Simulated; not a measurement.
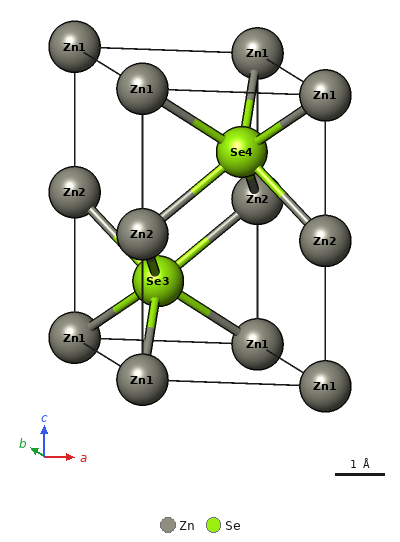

**Figure 1.** The input geometry of run 1 (ball-and-stick view of the cell of the calculation, seen slightly off an axis; atoms are numbered from 1 in the order of the input). Near neighbours in the crystal (not all of them lie inside the picture): Zn has 6 Se at 2.67 Å; Se has 6 Zn at 2.67 Å.

**Two runs on ZnSe**

System: ZnSe (P6₃/mmc, 4 atoms in the cell).
Method of run 1: DFT, r2SCAN, plane waves, PAW, no spin polarisation.

The structure was built on a prototype by a generator. The geometry comes from this level: r2SCAN. Text and figures count atoms from 1; the logs count them from 0 in places.

The input, run 1:
```yaml
crystal:
  lattice:
    - [3.7796697624, 0.0, 0.0]
    - [-1.8898348812, 3.2732900321, 0.0]
    - [0.0, 0.0, 6.131897404]
  atoms:
    - { symbol: Zn, position: [0.0, 0.0, 0.0] }
    - { symbol: Zn, position: [0.0, 0.0, 0.5] }
    - { symbol: Se, position: [0.3333333333, 0.6666666667, 0.25] }
    - { symbol: Se, position: [0.6666666667, 0.3333333333, 0.75] }
kpoints:
  mp_grid: { grid: [12, 12, 4] }
  band_path:
    path:
      - [0.0, 0.0, 0.0]
      - [0.5, 0.0, 0.0]
      - [0.3333333333, 0.3333333333, 0.0]
      - [0.0, 0.0, 0.5]
      - [0.5, 0.0, 0.5]
      - [0.3333333333, 0.3333333333, 0.5]
      - [0.2, 0.0, 0.0]
    npoints: 1
hamiltonian:
  xc: r2scan
scf:
  occupations: { method: fermi_dirac, width: 0.02 }
  n_extra_bands: 5
output:
  forces: true
  stress: true
  eigenvalues: true
```

Launched with:
```bash
dft run input.yaml --threads 2 --pin off --max-ram 2764MiB --backend cpu --events-out ev --progress --plain --runs-dir out
```

Hardware: 2 threads of Intel Xeon @ 2.90GHz (Ice Lake), 16 GiB of memory available, shared host.

Output, shortened to warnings, some set-up lines, iterations and results (run 1):
```
Basis set: ecut = 500 eV, 1943 PW (Γ), exchange–correlation on 120×120×180 points (64 copies of the dense FFT grid, shifted against one another)
Symmetry: 24 space group operations
k-points: 57 of 576
Initial density: superposition of atomic densities (neutral atoms: chi_scale 0, normalization atom), corrected by the library's trained network
[...]
SCF iter   1: F=—  HF=-17609.671391 eV  |F-HF|=—  |Δ(HF+E_count)|=         —  Δρ=1.71e-2  dr2=1.16e-1  dr2_τ=1.01e-2  ethr=1.77e-3  ⟨swp⟩=6.2  Hψ=8056  notcnv=0
SCF iter   2: F=—  HF=-17609.672586 eV  |F-HF|=—  |Δ(HF+E_count)|=   1.19e-3  Δρ=4.78e-3  dr2=1.89e-2  dr2_τ=4.69e-4  ethr=2.08e-4  ⟨swp⟩=2.0  Hψ=3494  notcnv=0  defer=55
SCF iter   3: F=—  HF=-17609.671497 eV  |F-HF|=—  |Δ(HF+E_count)|=   1.09e-3  Δρ=4.44e-3  dr2=1.05e-2  dr2_τ=4.54e-5  ethr=3.38e-5  ⟨swp⟩=2.0  Hψ=2968  notcnv=0  defer=55
SCF iter   4: F=—  HF=-17609.670291 eV  |F-HF|=—  |Δ(HF+E_count)|=   1.21e-3  Δρ=7.42e-4  dr2=4.03e-4  dr2_τ=7.87e-6  ethr=1.88e-5  ⟨swp⟩=2.0  Hψ=2990  notcnv=0  defer=55
SCF iter   5: F=—  HF=-17609.670344 eV  |F-HF|=—  |Δ(HF+E_count)|=   5.24e-5  Δρ=3.85e-4  dr2=8.92e-5  dr2_τ=2.19e-6  ethr=7.20e-7  ⟨swp⟩=2.0  Hψ=3447  notcnv=0  defer=55
SCF iter   6: F=—  HF=-17609.670364 eV  |F-HF|=—  |Δ(HF+E_count)|=   2.06e-5  Δρ=9.73e-5  dr2=8.17e-6  dr2_τ=7.10e-8  ethr=1.59e-7  ⟨swp⟩=2.9  Hψ=3350  notcnv=0  defer=55
SCF iter   7: F=—  HF=-17609.670369 eV  |F-HF|=—  |Δ(HF+E_count)|=   4.36e-6  Δρ=3.61e-5  dr2=1.28e-6  dr2_τ=1.41e-8  ethr=1.46e-8  ⟨swp⟩=2.0  Hψ=2853  notcnv=0  defer=55
SCF iter   8: F=—  HF=-17609.670369 eV  |F-HF|=—  |Δ(HF+E_count)|=   1.09e-8  Δρ=9.37e-6  dr2=1.09e-7  dr2_τ=1.63e-9  ethr=2.29e-9  ⟨swp⟩=2.0  Hψ=2831  notcnv=0  defer=55
SCF iter   9: F=-17609.670369 eV  HF=-17609.670369 eV  |F-HF|=1.19e-9  |Δ(HF+E_count)|=   3.58e-8  Δρ=2.78e-6  dr2=7.33e-9  dr2_τ=6.97e-11  ethr=1.79e-10  ⟨swp⟩=8.0  Hψ=7166  …
SCF 1 converged in 9 iterations: F = -17609.670369 eV  dr2 = 7.33e-9
NSCF: frozen V_eff on 7 k-points
SCF converged after 9 iterations
Free energy (F): -17609.670369 eV
Harris-Foulkes:  -17609.670369 eV  (|F-HF|=1.19e-9)
Internal energy: -17609.669959 eV  (E = F + TS)
E sigma→0 (E₀):  -17609.670164 eV
Entropy (-TS):   -0.000409 eV (-0.102 meV/atom)
Fermi energy:    9.272078 eV
--- Per-component energies (eV) ---
  E_band       = -661.111173
  E_kinetic    = 499.702857
  E_local      = -7705.370780  (includes V_loc(G=0)·N_el)
  E_nonlocal   = 50.630269
  E_hartree    = 3606.063345
  E_xc         = -443.623603
  E_vxc        = -316.703651  (∫ρ·V_xc dr)
  E_paw        = -7555.980714  (= ΣΔE_a)
  E_vpaw       = -417.026240  (= ΣTr[D̂ρ^β])
  E_aug_tail   = -0.000486  (compensation charges beyond the density's cutoff)
  E_vtau       = 15.526690  (kinetic-family band-sum trace: ∫τ·v_τ [+ j·A + Jᵃ·Aᵃ] dr)
  E_ewald      = -6057.196069
  E_core_change = -3.894778  (= ΣΔE_core)
  E_smearing   = -0.000409  (= −TS)
  E_closure    = -0.000000  (closes the sum)
  Σ components = -17609.670369   (vs F -17609.670369, Δ=0.00e0)
--- Forces (eV/Å), atoms counted from 1 ---
  atom   1  Zn     0.00000000     0.00000000     0.00000000
  atom   2  Zn     0.00000000    -0.00000000     0.00000000
  atom   3  Se     0.00000000     0.00000000     0.00000000
  atom   4  Se     0.00000000    -0.00000000    -0.00000000
  max |Σ_I F_I| component: 1.85e-17 eV/Å
--- Stress (GPa, compression-positive) ---
       -0.043480      -0.000000      -0.000000
       -0.000000      -0.043480       0.000000
       -0.000000       0.000000      -0.042879
  P = ⅓ Tr σ = -0.0433 GPa (-0.433 kbar)
```

Run 2 used a changed input.

The two runs side by side:

| quantity | run 1 | run 2 |
| --- | --- | --- |
| outcome | converged | converged |
| free energy per atom (eV) | −4402.4176 | −4394.4445 |
| gap on the mesh (eV) | 0.00 | 0.00 |
| pressure (GPa) | −0.04 | 2.14 |
| largest force (eV/Å) | 0.000 | 0.000 |
| SCF iterations | 9 | 6 |
| irreducible k-points | 57 | 57 |
| plane waves at Γ | 1943 | 1473 |
| wall time (shared host) | 8.7 s | 3.6 s |

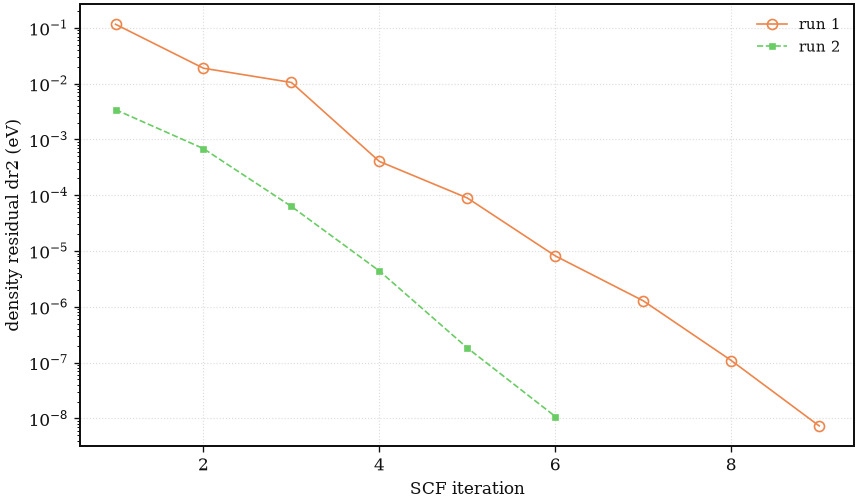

**Figure 2.** Convergence of the two runs: density residual dr2 against the SCF iteration. Run 1 takes 9 iterations in all, and run 2 takes 6.

What was changed in the input?

The change (lines with − go, lines with + come):
```diff
-  xc: r2scan
+  xc: pbe
```

The total energies belong to different methods, so their difference says nothing on which is more stable or more accurate. The pressure goes from −0.04 to 2.14 GPa. The functional changes from r2SCAN to PBE. The SCF takes 6 iterations against 9. The default cutoff goes from 500 to 420 eV with the change. The plane waves at Γ go from 1943 to 1473. On the same kind of shared host run 2 took about 0.41 times as long.

Output, shortened to warnings, some set-up lines, iterations and results (run 2):
```
Basis set: ecut = 420 eV, 1473 PW (Γ), exchange–correlation on 54×54×90 points (8 copies of the dense FFT grid, shifted against one another)
Symmetry: 24 space group operations
k-points: 57 of 576
Initial density: superposition of atomic densities (neutral atoms: chi_scale 0, normalization atom), corrected by the library's trained network
[...]
SCF iter   1: F=—  HF=-17577.778837 eV  |F-HF|=—  |Δ(HF+E_count)|=         —  Δρ=1.81e-3  dr2=3.42e-3  ethr=1.77e-3  ⟨swp⟩=6.2  Hψ=8147  notcnv=0
SCF iter   2: F=—  HF=-17577.778367 eV  |F-HF|=—  |Δ(HF+E_count)|=   4.70e-4  Δρ=8.65e-4  dr2=6.84e-4  ethr=6.10e-6  ⟨swp⟩=2.0  Hψ=3643  notcnv=0  defer=53
SCF iter   3: F=—  HF=-17577.778123 eV  |F-HF|=—  |Δ(HF+E_count)|=   2.44e-4  Δρ=3.46e-4  dr2=6.29e-5  ethr=1.22e-6  ⟨swp⟩=2.0  Hψ=3652  notcnv=0  defer=53
SCF iter   4: F=—  HF=-17577.778079 eV  |F-HF|=—  |Δ(HF+E_count)|=   4.35e-5  Δρ=1.16e-4  dr2=4.39e-6  ethr=1.12e-7  ⟨swp⟩=2.7  Hψ=3252  notcnv=0  defer=53
SCF iter   5: F=—  HF=-17577.778078 eV  |F-HF|=—  |Δ(HF+E_count)|=   1.44e-6  Δρ=2.25e-5  dr2=1.83e-7  ethr=7.84e-9  ⟨swp⟩=2.0  Hψ=3422  notcnv=0  defer=53
SCF iter   6: F=-17577.778078 eV  HF=-17577.778078 eV  |F-HF|=9.78e-9  |Δ(HF+E_count)|=   2.04e-7  Δρ=5.90e-6  dr2=1.08e-8  ethr=1.79e-10  ⟨swp⟩=7.6  Hψ=8236  notcnv=0
SCF 1 converged in 6 iterations: F = -17577.778078 eV  dr2 = 1.08e-8
NSCF: frozen V_eff on 7 k-points
SCF converged after 6 iterations
Free energy (F): -17577.778078 eV
Harris-Foulkes:  -17577.778078 eV  (|F-HF|=9.78e-9)
Internal energy: -17577.776752 eV  (E = F + TS)
E sigma→0 (E₀):  -17577.777415 eV
Entropy (-TS):   -0.001326 eV (-0.332 meV/atom)
Fermi energy:    9.500394 eV
--- Per-component energies (eV) ---
  E_band       = -626.909130
  E_kinetic    = 500.085699
  E_local      = -7688.565439  (includes V_loc(G=0)·N_el)
  E_nonlocal   = 41.025946
  E_hartree    = 3592.097462
  E_xc         = -482.220876
  E_vxc        = -299.721808  (∫ρ·V_xc dr)
  E_paw        = -7483.001520  (= ΣΔE_a)
  E_vpaw       = -363.921637  (= ΣTr[D̂ρ^β])
  E_aug_tail   = -0.001954  (compensation charges beyond the density's cutoff)
  E_ewald      = -6057.196069
  E_smearing   = -0.001326  (= −TS)
  E_closure    = 0.000000  (closes the sum)
  Σ components = -17577.778078   (vs F -17577.778078, Δ=0.00e0)
--- Forces (eV/Å), atoms counted from 1 ---
  atom   1  Zn     0.00000000    -0.00000000     0.00000000
  atom   2  Zn     0.00000000    -0.00000000     0.00000000
  atom   3  Se     0.00000000     0.00000000     0.00000000
  atom   4  Se     0.00000000    -0.00000000    -0.00000000
  max |Σ_I F_I| component: 9.25e-18 eV/Å
--- Stress (GPa, compression-positive) ---
        2.128712       0.000000      -0.000000
        0.000000       2.128712       0.000000
       -0.000000       0.000000       2.166681
  P = ⅓ Tr σ = 2.1414 GPa (21.414 kbar)
```
